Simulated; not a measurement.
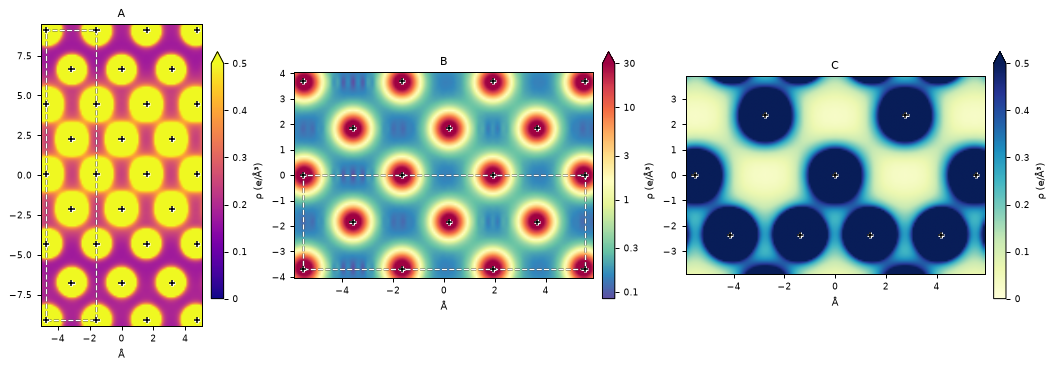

The valence charge density (pseudo) of 3 systems, each on a plane through atoms (crosses mark nuclei in the plane).

Level of theory: DFT PBE, scalar-relativistic, plane waves, PAW.

System 1: TePd, the (110) plane of the conventional cell. Space group P6₃/mmc; a generated structure, not necessarily the stable one; changed on purpose from its base cell (volume × 0.91, shape and atoms relaxed); computed pressure about 12 GPa in this cell.

```cif
data_structure
_symmetry_space_group_name_H-M 'P 1'
_symmetry_Int_Tables_number 1
_cell_length_a 4.0898
_cell_length_b 4.0898
_cell_length_c 5.5468
_cell_angle_alpha 90.000
_cell_angle_beta 90.000
_cell_angle_gamma 120.000
_cell_volume 80.35
loop_
_atom_site_label
_atom_site_type_symbol
_atom_site_fract_x
_atom_site_fract_y
_atom_site_fract_z
_atom_site_occupancy
Te1 Te 0.33333 0.66667 0.75000 1
Te2 Te 0.66667 0.33333 0.25000 1
Pd1 Pd 0.00000 0.00000 0.00000 1
Pd2 Pd 0.00000 0.00000 0.50000 1
```

System 2: TiMo, the (010) plane of the conventional cell. Space group Cmme; a generated structure, not necessarily the stable one; computed without spin polarisation.

```
Ti Mo
1.0
     3.14929    0.00000    0.00000
     0.00000    4.57112    0.00000
     0.00000    0.00000   18.22413
Ti Mo
8 8
Cartesian
  0.0000 1.1428 17.0510
  1.5746 3.4283 17.0510
  0.0000 3.4283 1.1731
  1.5746 1.1428 1.1731
  0.0000 1.1428 3.6102
  1.5746 3.4283 3.6102
  0.0000 3.4283 14.6139
  1.5746 1.1428 14.6139
  0.0000 3.4283 5.8159
  1.5746 1.1428 5.8159
  0.0000 1.1428 8.0102
  1.5746 3.4283 8.0102
  0.0000 3.4283 10.2139
  1.5746 1.1428 10.2139
  0.0000 1.1428 12.4083
  1.5746 3.4283 12.4083
```

System 3: CuNi, the (11̄0) plane of the conventional cell. Space group P4/mmm; a generated structure, not necessarily the stable one; changed on purpose from its base cell (volume × 1.10, shape and atoms relaxed); computed pressure about −12 GPa in this cell; spin-polarised.

```
Cu Ni
1.0
     2.60700    0.00000    0.00000
     0.00000    2.60700    0.00000
     0.00000    0.00000   11.06230
Cu Ni
3 3
Direct
  0.50000 0.50000 0.82507
  0.00000 0.00000 0.00000
  0.50000 0.50000 0.17493
  0.00000 0.00000 0.65649
  0.00000 0.00000 0.34351
  0.50000 0.50000 0.50000
```

### Match each panel to its system.

Panel A is system 2, TiMo: the plane holds Ti and Mo. Mo–Mo (2.70 Å): ρ is about 0.4 e/Å³ halfway. Panel B is system 3, CuNi: the plane holds Cu and Ni. Ni–Ni (2.53 Å): ρ at the midpoint is about 0.29 e/Å³. Panel C is system 1, TePd: the plane holds Te and Pd. Te–Pd (2.74 Å): ρ at the midpoint is about 0.38 e/Å³.

Wall time of the runs: PBE fixed-volume relaxation (2 runs, 4 to 6 atoms), 22 s to 6 min each; PBE cell relaxation (8 atoms), 5.1 min. They ran on one thread of Arm Neoverse V1 or Arm Neoverse V2. Launch command: `dft run input.yaml --threads 1 --pin off --max-ram 2560MiB --backend cpu --events-out ev --progress --plain --runs-dir out`. Each time covers all that its run computed. The hosts were shared, and the program was a development build.
